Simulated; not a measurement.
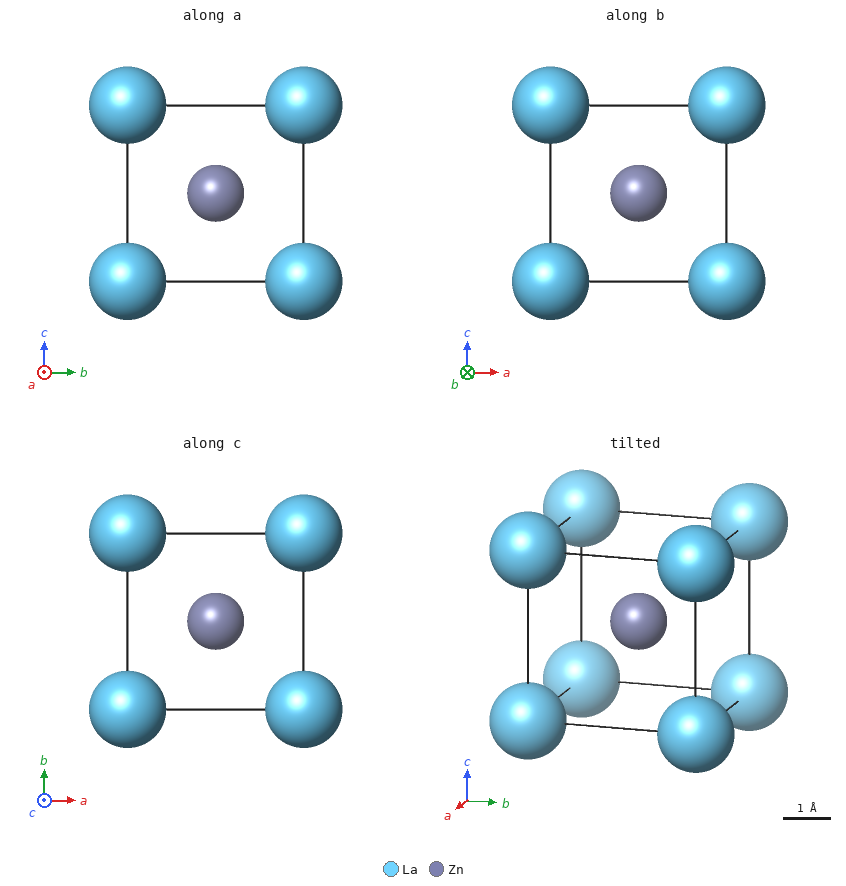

Drawn in the spheres-only manner and seen along the a axis, along the b axis, along the c axis and slightly off an axis. The edges of the conventional unit cell are marked.

Lattice parameters: a = 3.7625 Å, b = 3.7625 Å, c = 3.7625 Å, α = 90.000°, β = 90.000°, γ = 90.000°.

> Set out the cell and atoms as a CIF in P1 with every atom of the cell.

```cif
data_structure
_symmetry_space_group_name_H-M 'P 1'
_symmetry_Int_Tables_number 1
_cell_length_a 3.7625
_cell_length_b 3.7625
_cell_length_c 3.7625
_cell_angle_alpha 90.000
_cell_angle_beta 90.000
_cell_angle_gamma 90.000
_cell_volume 53.26
loop_
_atom_site_label
_atom_site_type_symbol
_atom_site_fract_x
_atom_site_fract_y
_atom_site_fract_z
_atom_site_occupancy
La1 La 0.0000 0.0000 0.0000 1
Zn1 Zn 0.5000 0.5000 0.5000 1
```

The initial geometry was a structure type known for this compound. Earlier steps of the study may have refined or changed the cell and positions. It was run through an electronic-structure code as a DFT input.

Timing: the PBEsol single point behind this (2 atoms in its input) needed 1.3 s of wall time on 4 threads (processor not recorded). The program was a development build.
